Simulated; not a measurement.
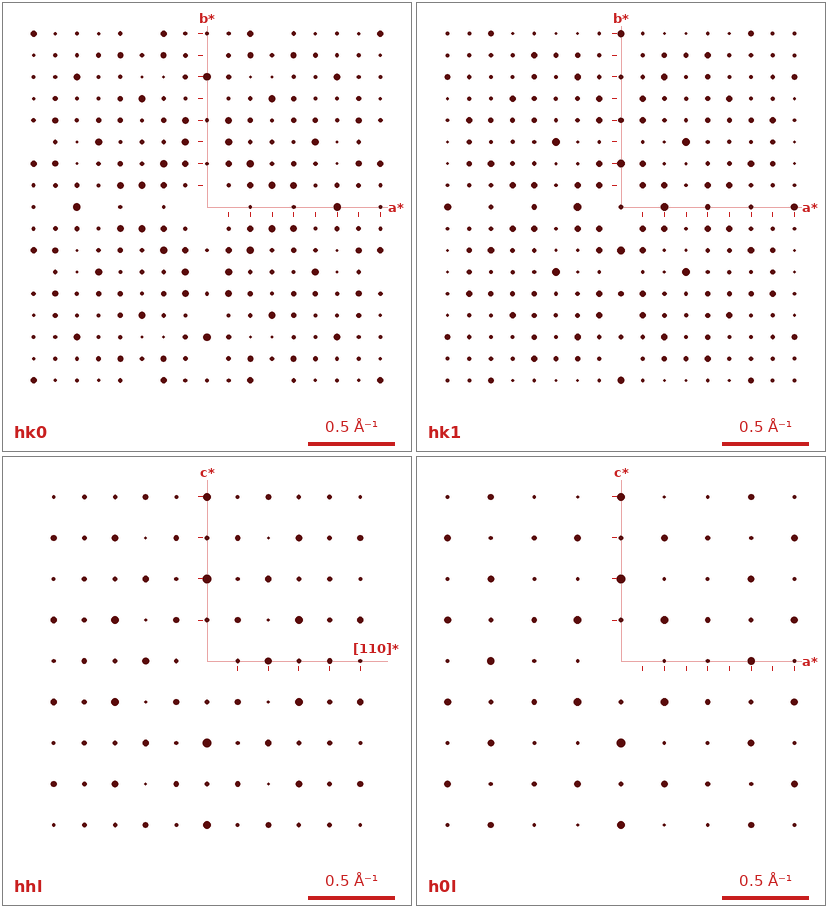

Four undistorted layers of reciprocal space, calculated for a single crystal (X-rays, kinematic |F|², B = 0.5 Å²). Tick marks count the reciprocal lattice steps of the conventional cell along each axis.

Question: Read the reciprocal cell and give the direct cell.

Answer: a* = 0.127, b* = 0.127, c* = 0.241 Å⁻¹; the cell is tetragonal with a = 7.85 Å, c = 4.15 Å.

Question: List the systematic absences.

Answer: Reflections are present only under these conditions. hkl: no condition; hk0: no condition; h0l: h = 2n; hhl: no condition; h00: h = 2n; 00l: no condition. The lattice is primitive (P). A few very weak reflections are below the display threshold.

Question: Which space groups fit?

Answer: The intensities have Laue symmetry 4/mmm (the hk0 layer shows 4mm, hk1 shows 4mm). With these conditions the candidates are P4bm (No. 100), P-4b2 (No. 117), P4/mbm (No. 127). Diffraction geometry alone does not choose among them; the structure has P4/mbm. The compound is Th3Si2. Structure: coordinates from a relaxation with DFT PBE, scalar-relativistic, plane waves, PAW.

Run time: a run of the PBE elastic-constant calculation behind this (10 atoms in its input) took 6.8 min (wall time) on 4 threads (processor not recorded). The program was a development build.
